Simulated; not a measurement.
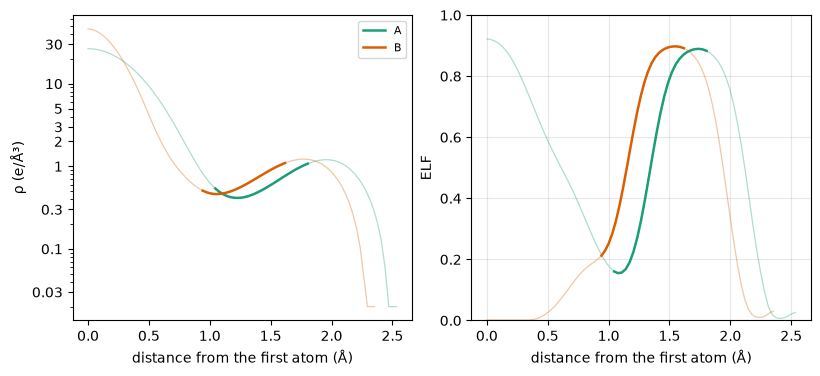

Zn$_{3}$CdS$_{4}$. Valence charge density (pseudo) and electron localisation function along straight lines between neighbouring atoms. Thin, pale parts lie inside the atomic spheres.

Space group Pmm2; a structure generated by program, which may or may not match a known phase.

All numbers below come from an electronic-structure code, DFT PBE, scalar-relativistic, plane waves, PAW.

Core electrons are frozen (PAW), and the valence fields are smoothed inside the atomic spheres.

```cif
data_structure
_symmetry_space_group_name_H-M 'P 1'
_symmetry_Int_Tables_number 1
_cell_length_a 3.9175
_cell_length_b 7.8764
_cell_length_c 5.5736
_cell_angle_alpha 90.000
_cell_angle_beta 90.000
_cell_angle_gamma 90.000
_cell_volume 171.98
loop_
_atom_site_label
_atom_site_type_symbol
_atom_site_fract_x
_atom_site_fract_y
_atom_site_fract_z
_atom_site_occupancy
Zn1 Zn 0.50000 0.25954 0.49952 1
Zn2 Zn 0.00000 0.50000 0.99897 1
Zn3 Zn 0.50000 0.74046 0.49952 1
Cd1 Cd 0.00000 0.00000 0.99807 1
S1 S 0.50000 0.00000 0.28644 1
S2 S 0.00000 0.26506 0.73804 1
S3 S 0.50000 0.50000 0.24139 1
S4 S 0.00000 0.73494 0.73804 1
```

Which curve belongs to which contact (Cd–S and Zn–S)? The first atom named is at distance zero.

Answer. Curve A: Cd–S (2.53 Å): ρ is about 0.42 e/Å³ halfway; the ELF peaks at about 0.90 in the valence shell of S, 0.8 Å from its nucleus, and is about 0.35 at the midpoint. Curve B: Zn–S (2.35 Å): ρ is about 0.5 e/Å³ halfway; the ELF peaks at about 0.90 in the valence shell of S, 0.8 Å from its nucleus, and is about 0.55 at the midpoint.

The PBE cell relaxation behind this (8 atoms in its input) took 4 min of wall time on one thread of Arm Neoverse V1, with a peak memory of 0.62 GiB. Launch command: `dft run input.yaml --threads 1 --pin off --max-ram 2560MiB --backend cpu --events-out ev --progress --plain --runs-dir out`. The host was shared, so the time is rough. The program was a development build.
